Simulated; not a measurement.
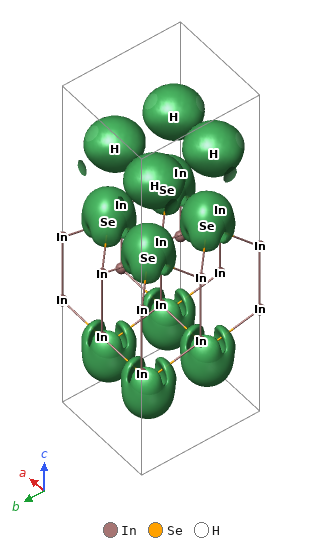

The picture shows: In2HSe2 (slab). Isosurface of the ELF at 0.75 (green), seen at an oblique angle. Core shells and regions of very low density are left out. Sticks mark near contacts.

A point of a scan over the structure, not its minimum; PAW files of the earlier set (soft_1); spin-polarised.

All numbers below come from DFT PBE+D3(BJ), scalar-relativistic, plane waves, PAW.

Core electrons are frozen (PAW), and the valence fields are smoothed inside the atomic spheres.

Question: Describe the localisation domains.

Answer: At this value the surface marks out one region around a hydrogen nucleus and two regions wrapped around Se (the valence shell of each), counted in one cell of 5 atoms. Counts are for one cell; the picture repeats the cell along the surface. Profiles from the grid: In–Se (2.66 Å): the ELF is about 0.50 at the midpoint. In–In (2.80 Å): the ELF reaches about 0.55 near the midpoint.

Question: Metal or insulator at this level of theory?

Answer: It is gapped, with a Kohn–Sham gap of 1.2 eV at the computed k-points, an upper bound to the gap of this method.

A run of the PBE+D3(BJ) single point behind this (5 atoms in its input) took 53 s of wall time on one thread of Arm Neoverse V2, with a peak memory of 0.56 GiB. Command: `dft run input.yaml --threads 1 --pin off --max-ram 3072MiB --backend cpu --events-out ev --progress --plain --runs-dir out`. The host was shared with other jobs. The program was a development build.
